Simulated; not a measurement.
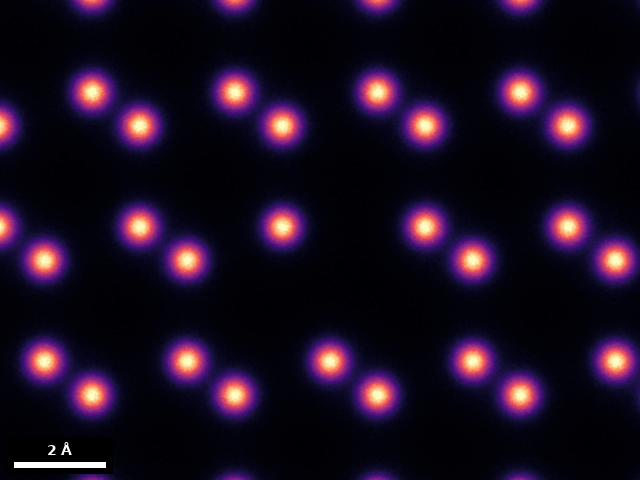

Z-contrast image of Ni (Fd-3m, No. 227) along [110]. Simulation: incoherent imaging, intensity Z^1.6 per atom, probe width 0.58 Å, thin sample. The probe carries 25 % of its weight in a tail 2.5 times as wide. Shot noise was added.

The sample is 1 repeat (3.6 Å) thick. One point defect was put into the perfect crystal, without relaxing the atoms around it. Brightness is counted from the darkest point of the image. Host structure: the end point of a relaxation with DFT, PBE, plane waves (420 eV) with PAW, scalar-relativistic; the starting structure was generated, so it need not be a known form of this composition.

Where is the defect (in Å from the left and the top edge), and what does its contrast suggest?

At about 7 Å from the left and 6 Å from the top. The column has all but vanished there, which points to a vacancy or a much lighter atom. The column holds 1 atom (Ni) through the sample, and one Ni atom is missing, so its peak vanishes.

Cost: the PBE relaxation behind this (2 atoms in its input) needed 1.9 min (wall time) on one thread (processor not recorded). The program was a development build.
